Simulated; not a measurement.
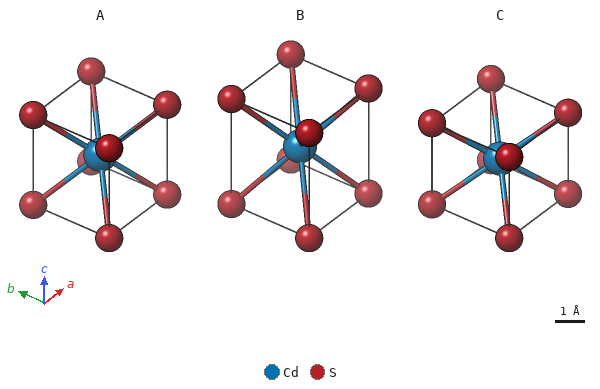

3 geometries from one relaxation of crystalline CdS (built on the CuAu (L1_0)_123 type) (coarse preliminary run), in shuffled order. A ball-and-stick model of the cell of the calculation, seen from a free direction.

Case: CuAu (L1_0) type (P4/mmm, No. 123).

Computed with DFT PBE, scalar-relativistic, plane waves, PAW. Set-up: plane-wave cutoff 420 eV; k-point mesh 6 × 6 × 4; occupations gaussian; smearing width 0.1 eV; no spin polarisation; cell and atoms relaxed; force threshold 0.04 eV/Å; at most 70 steps.

> Put them in the order of the run, from the start to the converged end.

B, A, C. They are steps 0, 3, 9, at +432 meV per atom, +76.6 meV per atom relative to the last. The atoms keep their places relative to the cell (all moves are under 0.005 Å). The drawn cell changes as follows: a = b 3.416 → 3.390 Å (−0.8 %), c 4.477 → 3.457 Å (−22.8 %); the volume changes by −24.0 %. Near-neighbour distances that change, for instance: Cd–S 3.293 → 2.955 Å. The space group stays P4/mmm (No. 123). After 7 accepted moves (9 points after the start) the energy has fallen by 432 meV per atom. All forces vanish by symmetry, so only the cell relaxes. Pressure: −8.70 GPa at the start and 0.02 GPa at the end. The line search rejected the trial step at point 7 of the run, counted from 0. The SCF was repeated once at an unchanged geometry on a basis and grid sized afresh for the cell, which shifted the energy by 0.8 meV per atom at most.

Cost: the PBE cell relaxation behind this (2 atoms in its input) took 8.2 s of wall time on one thread of Intel Xeon 6975P-C (Granite Rapids), with a peak memory of 0.38 GiB. The command was `dft run input.yaml --threads 1 --pin off --max-ram 2560MiB --backend cpu --events-out ev --progress --plain --runs-dir out`. The host was shared, and the program was a development build.
